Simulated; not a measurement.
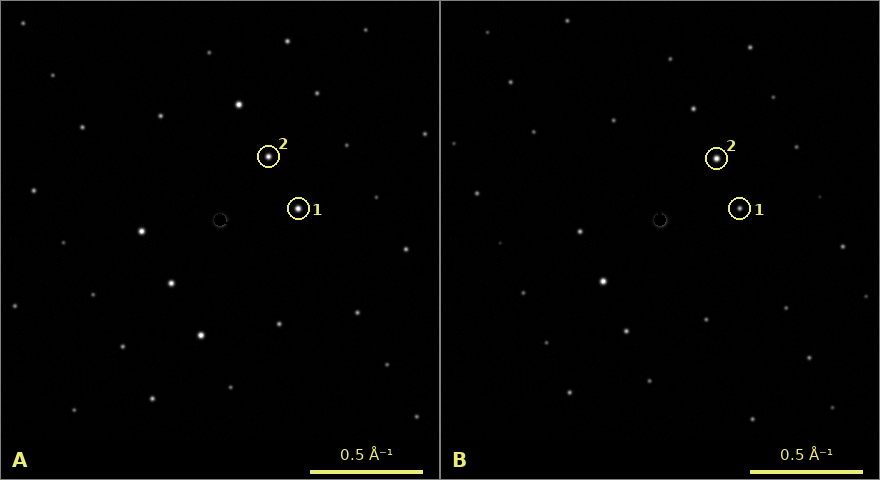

Kinematic electron diffraction patterns (300 kV, B = 0.5 Å², same scale) along [011] of the run's own cell, for the start and the end of one relaxation of Si with DFT, PAW plane waves, pbe. k mesh 6×6×6. The start is a generated model structure, and the relaxation ends in the nearest stationary point of its symmetry, not necessarily the ground state. Spot 1 is 0 -1 1 and spot 2 is 1 -1 1 in both.

Start structure:

```yaml
crystal:
  lattice:
    - [2.15562, 3.64853, 0.00000]
    - [2.15562, -3.64853, 0.00000]
    - [0.00000, 0.00000, -4.30552]
  atoms:
    - { symbol: Si, position: [0.15250, 0.84750, 0.92150] }
    - { symbol: Si, position: [0.34750, 0.65250, 0.42150] }
    - { symbol: Si, position: [0.84750, 0.15250, 0.07850] }
    - { symbol: Si, position: [0.65250, 0.34750, 0.57850] }
```

Question: Which pattern belongs to the start structure, and which to the relaxed one?

Answer: A is the start: its cell gives d(1) = 2.811 Å, d(2) = 2.784 Å and an angle of 44.3°. B is the relaxed structure, with d(1) = 2.753 Å (-2.1 %), d(2) = 2.659 Å (-4.5 %) and 39.0°.

Question: Name reflections whose intensity changes strongly on relaxation.

Answer: 2 -1 1 goes from 100 to 18 % of the strongest spot; 0 1 -1 goes from 94 to 20 % of the strongest spot; 2 -2 2 goes from 9.8 to 2.3 % of the strongest spot.

Question: Summarise the relaxation behind the change.

Answer: The volume changed by +0.2 % to 16.96 Å³ an atom; with the mean shift removed, the atoms moved by up to 0.29 Å relative to the cell; the space group stayed Cmce (No. 64); the free energy fell by 180 meV an atom. Relaxed cell: a = 4.463 Å, b = 4.463 Å, c = 3.757 Å, α = 90.00°, β = 90.00°, γ = 114.96°.

Run time: the run behind this (4 atoms in its input) took 40 s (wall time) on 2 threads of Arm Neoverse V1, with a peak memory of 0.35 GiB. The command was `dft run input.yaml --threads 2 --pin off --max-ram 2560MiB --backend cpu --events-out ev --progress --plain --runs-dir out`. The host was shared, so the time is rough. The program was a development build.
